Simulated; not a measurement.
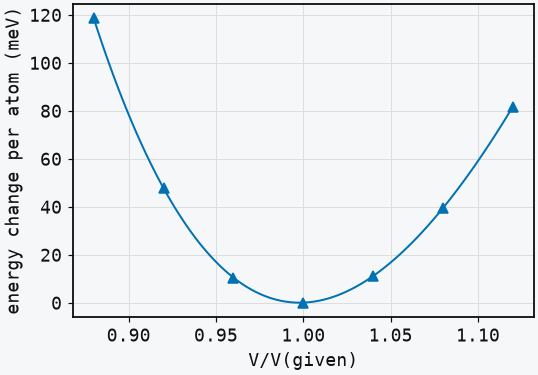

The plot gives the computed energy change per atom against V/V(given) for Fe, space group Fd-3m (No. 227).

Starting cell:
```yaml
crystal:
  lattice:
    - [0.00000, 2.45270, 2.45270]
    - [2.45270, 0.00000, 2.45270]
    - [2.45270, 2.45270, 0.00000]
  atoms:
    - { symbol: Fe, position: [0.12500, 0.12500, 0.12500] }
    - { symbol: Fe, position: [0.87500, 0.87500, 0.87500] }
```

Computed with an electronic-structure code: plane-wave DFT, scalar-relativistic PAW made under PBE with cores redone for the functional, no dispersion; the given relaxed cell is scaled uniformly, energy at zero smearing counts from the unscaled cell, pressure at the given Fermi-Dirac smearing is positive in compression. Level: revPBE, no spin polarisation.

| setting | value |
| --- | --- |
| wave cutoff | 420 eV |
| smearing width | 0.1 eV |
| k mesh | 13×13×13 |

V(given) is 14.75 Å³/atom.

From this curve and the settings, what does the calculation give for the pressure at the same points?

The pressure falls from 24.77 GPa at V/V(given) 0.88 to −12.78 GPa at 1.12, and changes sign near 1.00.

| V/V(given) | pressure (GPa) |
| --- | --- |
| 0.88 | 24.77 |
| 0.92 | 14.62 |
| 0.96 | 6.50 |
| 1.00 | −0.02 |
| 1.04 | −5.24 |
| 1.08 | −9.43 |
| 1.12 | −12.78 |

Note: held non-magnetic: a magnetic state may lie lower.

Run times: 7 timed runs behind this (revPBE equation of state; inputs of 2 atoms) took 1.4 to 2.2 s of wall time each (median 1.5 s), on 2 threads of Arm Neoverse V1. The hosts were shared, so the times are rough. The program was a development build.
